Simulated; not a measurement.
System: TiMo.

How it was computed, with an electronic-structure code: a formula put on the sites of a structure type, uncorrected energy per atom over the elements' standard states (H N O F Cl as gases), plane-wave PAW DFT, cell and atoms relaxed at 0 K and 0 GPa, spin start parallel or as listed, metals to 4 meV/atom. Level: PBE, no spin polarisation.

| setting | value |
| --- | --- |
| wave cutoff | 420 eV |

The names give the starting types; a cell can relax into another structure.

Predict the formation energy of each starting structure type. The cases: zinc blende type; hexagonal BN; LiPd type; CoSn type.

The lowest is LiPd type, at 0.221 eV/atom; the next, CoSn type, is 0.543 eV/atom higher. In rising order: LiPd type (0.221), CoSn type (0.764), hexagonal BN (1.480), zinc blende type (2.336), in eV/atom. The volume per atom, in Å³, is 22.26 for zinc blende type, 21.31 for hexagonal BN, 16.41 for LiPd type and 18.23 for CoSn type. The final space group number is 216 for zinc blende type, 194 for hexagonal BN, 187 for LiPd type and 191 for CoSn type.

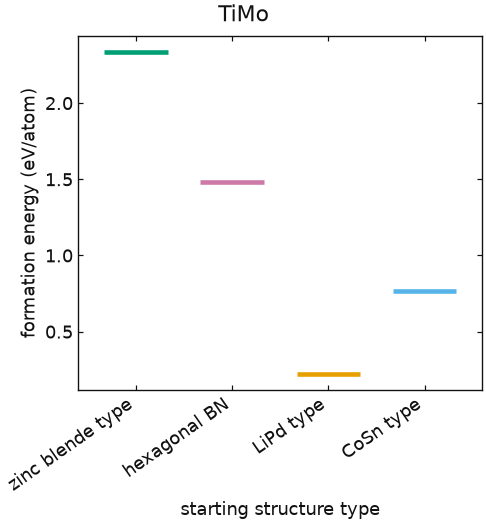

Time and hardware: 4 timed runs behind this (PBE cell relaxation; inputs of 2 to 6 atoms) took 53 s to 4 min of wall time each, on one thread of Intel Xeon Platinum 8375C (Ice Lake). The hosts were shared, so the times are rough. The program was a development build.
